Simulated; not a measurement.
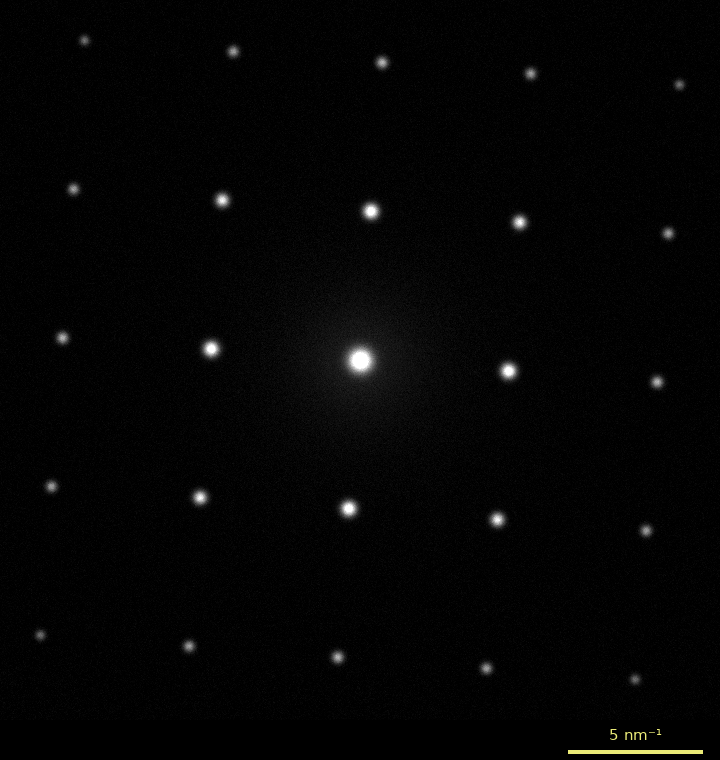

Simulated selected-area electron diffraction pattern (80 kV, kinematic approximation, thin crystal, B = 0.8 Å² for all atoms).

Candidate phases (model or computed cells):
A. Ni, space group Pm-3n (No. 223), a = 4.54 Å
B. Ni, space group Fm-3m (No. 225), a = 3.577 Å
C. Ni, space group Pm-3n (No. 223), a = 4.46 Å
D. Ni, space group Pm-3m (No. 221), a = 2.32 Å

Identify the phase and the zone axis.

Candidate B (Ni), along [001] or an equivalent direction. The spots form a square net with both shortest vectors at d = 1.79 Å, 90.0° apart. They index as 2 0 0 and 0 2 0; no zone of the other candidates with indices up to 3 has this net.

Time and hardware: 4 timed runs behind this took 5.4 s to 3.1 min of wall time each, on 1 to 4 threads of Arm Neoverse V1 (where recorded). Some hosts were shared with other jobs. The program was a development build.
